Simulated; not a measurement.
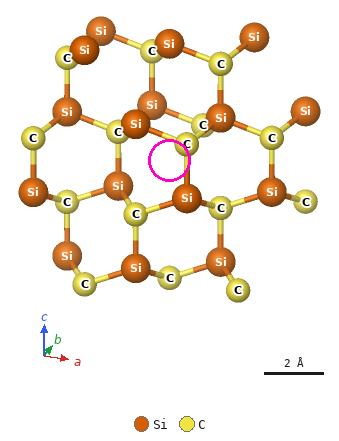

Perfect SiC. The picture is a ball-and-stick view of the atoms within 5.4 Å of one point, in a slice 3.4 Å thick across the line of sight, seen slightly off an axis.

All numbers below come from DFT, PBEsol, PAW, plane waves. (plane-wave cutoff 420 eV; k-point mesh 1 × 1 × 1; mesh shifted by (0.25, 0.25, 0.25); collinear spin) Fermi-Dirac smearing of 0.01 eV. A uniform background neutralises the charged cell. The axes drawn are those of the host's conventional cell.

An extra carbon atom is put between the host's atoms (an interstitial) at the ringed place, in charge state +1. The supercell has 256 sites, and the atoms are relaxed at the host's cell.

### How do the neighbours respond?

The C atom starts at a place that has, in the undisturbed host, about 6 C at 2.01 to 2.38 Å, 6 Si at 2.01 to 2.38 Å around it and ends with 2 C at 1.58 Å. Of the host's atoms, a silicon atom moves furthest from its site, by 0.24 Å. The C atom itself moves about 0.63 Å from where it was put, the exact value depending on how a shift of the host is counted. The cell's net moment is 1.00 μB.

The relaxed defect, seen from the same direction:

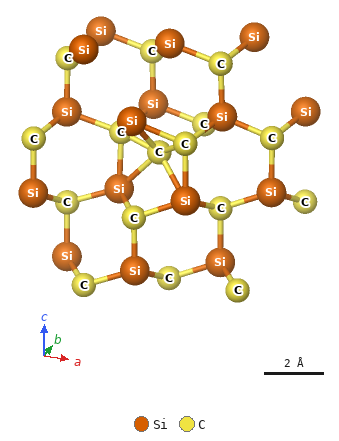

Limits of the set-up: the cell is charged, on a uniform background, and energies carry no finite-size correction.

Run time: the PBEsol relaxation behind this (257 atoms in its input) needed 85 s (wall time) on one NVIDIA GB300 GPU, with 8 threads of Arm Neoverse V2. The command was `dft run in.yaml --threads 8 --pin off --max-ram 118750MiB --runs-dir r --events-out ev --progress --plain --backend cuda --devices 0,`. The machine was shared, so the time is rough. The program was a development build.
